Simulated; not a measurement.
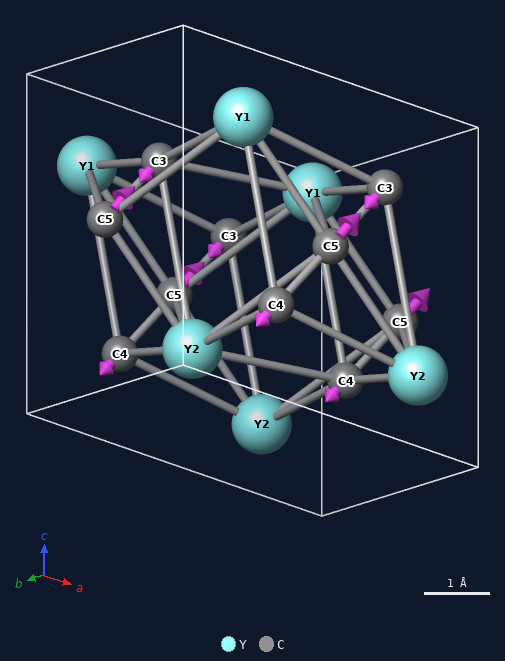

One vibrational mode of a crystal of Y2C3 (a generated structure) at the zone centre. The pink arrows give the relative displacements of the atoms. The picture is a ball-and-stick view of the conventional cell (2 times the calculation's cell), seen from a free direction. Lengths and directions refer to the drawn axes.

Theory: DFT PBE, scalar-relativistic, plane waves, PAW.

The input:
```yaml
crystal:
  lattice:
    - [2.6314864543, -2.5982851362, 0.0008985178]
    - [2.6314864543, 2.5982851362, 0.0008985178]
    - [-1.2159413755, 0.0, 5.1599468384]
  atoms:
    - { symbol: "Y", position: [0.203880392, 0.203880392, 0.7911902623] }
    - { symbol: "Y", position: [0.796119608, 0.796119608, 0.2088097377] }
    - { symbol: C, position: [0.684297905, 0.684297905, 0.7284026512] }
    - { symbol: C, position: [0.315702095, 0.315702095, 0.2715973488] }
    - { symbol: C, position: [0.5, 0.5, 0.5] }
basis:
  ecutwfc: 420
kpoints:
  mp_grid: { grid: [10, 10, 8] }
hamiltonian:
  xc: pbe
scf:
  occupations: { method: fermi_dirac, width: 0.15 }
output:
  eigenvalues: true
phonons:
  method: dfpt
  eigenvectors: true
  qmesh: [2, 2, 1]
  temperatures: { t_max: 1000, t_step: 100 }
  qpath:
    path:
      - [[0.0, 0.0, 0.0], [0.0, 0.0, 0.5], [-0.44873678, 0.44873678, 0.5]]
      - [[-0.55126322, -0.44873678, 0.5], [-0.5, -0.5, 0.5], [0.0, 0.0, 0.0], [-0.5, 0.5, 0.0]]
      - [[-0.5, 0.0, 0.5], [0.0, 0.0, 0.0], [-0.5, 0.0, 0.0]]
    npoints: 8
```

Run as
```bash
dft run input.yaml --threads 1 --pin off --max-ram 2560MiB --backend cpu --events-out ev --progress --plain --runs-dir out
```

The frequencies depend somewhat on the k-mesh and the smearing.

Q: What mode is this, and where does it lie in the spectrum?

A: This is the B_u mode at 1540 cm⁻¹, the highest optical level, infrared-active by symmetry. The Y atoms stay at rest; the C (2d) sublattice moves against the C (4i) sublattice, roughly along [2 0 3]; it stretches the shortest C–C bonds (1.37 Å). The crystal is a metal, so free carriers screen the infrared response.

Run time: the PBE phonon run behind this took 17 min (wall time) on one thread of Arm Neoverse V2, with a peak memory of 1.6 GiB. The host was shared, and the program was a development build.
